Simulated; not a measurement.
Given this structure, the input geometry of an electronic-structure calculation (not necessarily at equilibrium); the starting structure was generated, so it need not be a known form of this composition, written in its standard cell:

```cif
data_structure
_symmetry_space_group_name_H-M 'P 1'
_symmetry_Int_Tables_number 1
_cell_length_a 4.3908
_cell_length_b 4.3908
_cell_length_c 4.3908
_cell_angle_alpha 90.000
_cell_angle_beta 90.000
_cell_angle_gamma 90.000
_cell_volume 84.65
loop_
_atom_site_label
_atom_site_type_symbol
_atom_site_fract_x
_atom_site_fract_y
_atom_site_fract_z
_atom_site_occupancy
Ni1 Ni 0.00000 0.00000 0.00000 1
Ni2 Ni 0.50000 0.50000 0.50000 1
Ni3 Ni 0.25000 0.00000 0.50000 1
Ni4 Ni 0.75000 0.00000 0.50000 1
Ni5 Ni 0.50000 0.25000 0.00000 1
Ni6 Ni 0.50000 0.75000 0.00000 1
Ni7 Ni 0.00000 0.50000 0.25000 1
Ni8 Ni 0.00000 0.50000 0.75000 1
```

What does the kinematic electron diffraction pattern along [111] look like at 300 kV (B = 1 Å²)?

Answer. The spots form a hexagonal net with both shortest vectors at d = 3.10 Å, 60.0° apart. They are 0 -1 1 (itself too weak to see) and 1 -1 0 (itself too weak to see). The pattern has symmetry 6mm. Reflections such as 0 1 -1, 1 -1 0, 1 0 -1 are allowed by the space group alone, but for these atoms absent or too weak to see.

Strongest reflections with d > 0.95 Å, one of each family (|F|² from tabulated Gaussian fits of the electron scattering factors, times a small damping for the curvature of the Ewald sphere):

| hkl | d (Å) | I (strongest = 100) |
| --- | --- | --- |
| 2 -1 -1 | 1.793 | 100 |
| 3 -1 -2 | 1.173 | 35 |

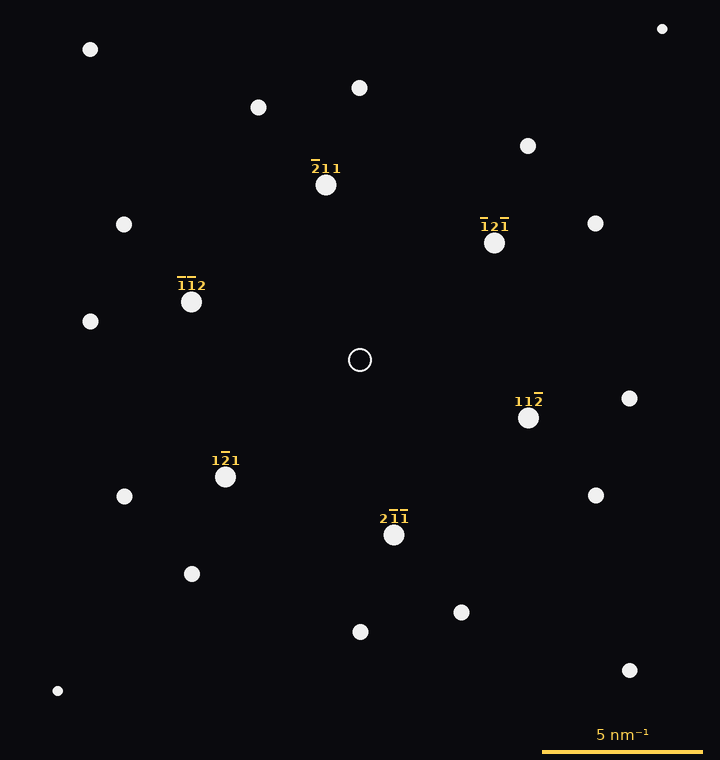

Calculated pattern, seen from the source side with [111] pointing towards the source.

Cost: the run behind this (8 atoms in its input) took 4.4 s of wall time on 4 threads of Arm Neoverse V1, with a peak memory of 0.55 GiB. Launch command: `dft run input.yaml --threads 4 --pin off --max-ram 8192MiB --backend cpu --events-out ev --progress --plain --runs-dir out`. The host was shared, so the time is rough. The program was a development build.
